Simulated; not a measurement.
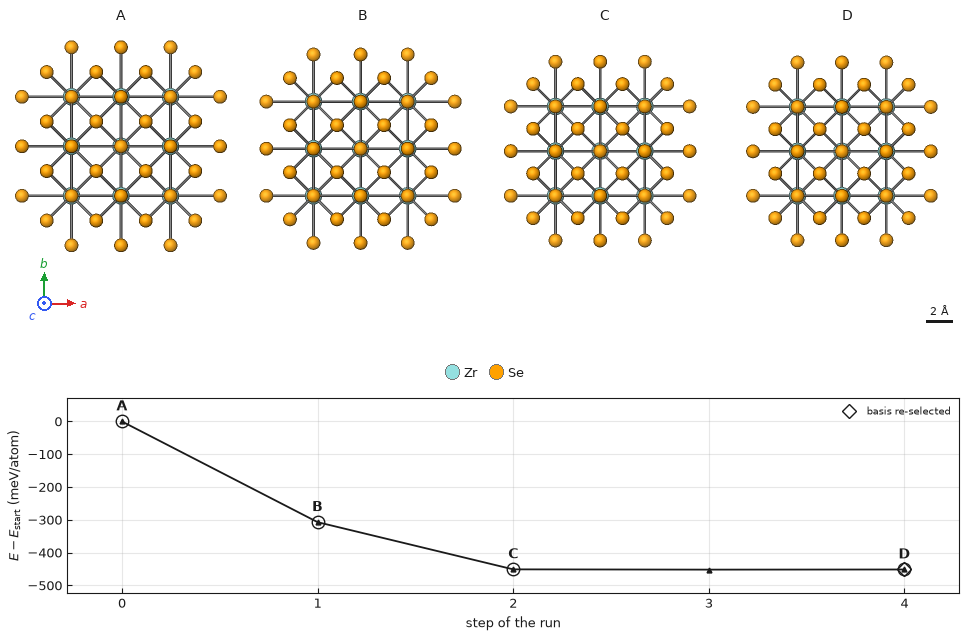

Frames of a relaxation of a crystal of ZrSe$_{3}$ (a generated structure, set up in Fm-3m) (coarse preliminary run), marked on the history of the run. Style: ball-and-stick. Shown: the conventional cell (4 times the calculation's cell), along the c axis. Lengths and directions refer to the drawn axes.

Method: DFT PBE, scalar-relativistic, plane waves, PAW. Set-up: plane-wave cutoff 420 eV; k-point mesh 4 × 4 × 4; occupations gaussian; smearing width 0.1 eV; no spin polarisation; cell and atoms relaxed; force threshold 0.04 eV/Å; at most 70 steps.

What happens along the run?

Over 3 accepted moves (4 points after the start) the energy falls by 451 meV per atom. All forces vanish by symmetry, so only the cell relaxes. The pressure goes from −14.09 to 0.37 GPa. At 1 point the geometry stayed and the basis and grid were re-selected for the new cell (energy shift of 0.4 meV per atom at most each time). The atoms keep their places relative to the cell (all moves are under 0.005 Å). Cell: a = b = c 7.629 → 6.847 Å (−10.2 %). Volume −27.7 %. Near-neighbour distances that change, for instance: Se–Zr 3.814 → 3.423 Å, Se–Zr 3.303 → 2.965 Å, Se–Se 3.303 → 2.965 Å. The space group stays Fm-3m (No. 225). Cost: 10 s on 1 thread of AMD EPYC 7R43 64-Core Processor (Zen 3), with other jobs on the host, peak memory 0.45 GiB. Energy changes below include the shifts from bases selected anew. From step 0 to 1: volume −13.9 %, energy −307 meV per atom. From step 1 to 2: volume −14.6 %, energy −144 meV per atom. From step 2 to 4: volume −1.6 %, energy −0.4 meV per atom.

| step | E − E(0), meV/atom | pressure, GPa | volume, Å³/atom | note |
| --- | --- | --- | --- | --- |
| 0 | 0.00 | -14.09 | 27.746 |  |
| 1 | -306.93 | -10.60 | 23.883 |  |
| 2 | -450.84 | -1.09 | 20.396 |  |
| 3 | -451.63 | 0.37 | 20.062 |  |
| 4 | -451.23 | 0.37 | 20.062 | same geometry, new basis |
